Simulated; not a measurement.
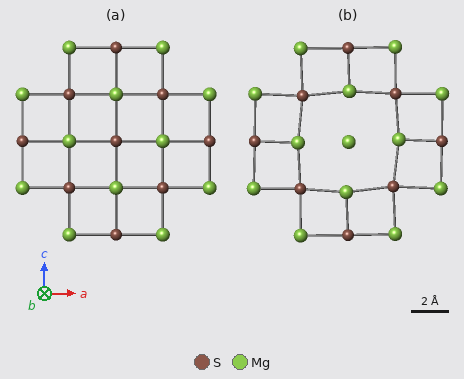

Left: perfect MgS. Right: the same region with one point defect, after relaxing the atoms in a supercell of 64 sites. Style: ball-and-stick. Shown: the atoms within 6.0 Å of one point, in a slice 5.0 Å thick across the line of sight, along the b axis.

These are results of DFT, PBEsol, PAW, plane waves, not measurements. Settings: plane-wave cutoff 420 eV; k-point mesh 1 × 1 × 1; mesh shifted by (0.25, 0.25, 0.25); collinear spin. Fermi-Dirac smearing of 0.01 eV. A uniform background neutralises the charged cell. The axes drawn are those of the host's conventional cell.

### What kind of defect was made?

A sulfur atom is replaced by magnesium.

The charge state of the cell is +1.

### How does the lattice respond?

In the host the S atom has 6 Mg at 2.59 Å; the Mg atom ends with 6 Mg at 2.78 to 2.81 Å. Of the host's atoms, a magnesium atom moves furthest from its site, by 0.27 Å. The Mg atom itself moves about 0.06 Å from where it was put, the exact value depending on how a shift of the host is counted. The cell's net moment is 1.00 μB.

Limits of the set-up: the cell is charged, on a uniform background, and energies carry no finite-size correction.

The PBEsol relaxation behind this (64 atoms in its input) took 5 s on one NVIDIA GB200 GPU, with 8 threads of Arm Neoverse V2. Command: `dft run in.yaml --threads 8 --pin off --max-ram 118750MiB --runs-dir r --events-out ev --progress --plain --backend cuda --devices 0, --max-vram 170GiB`. The machine was shared with other jobs. The program was a development build.
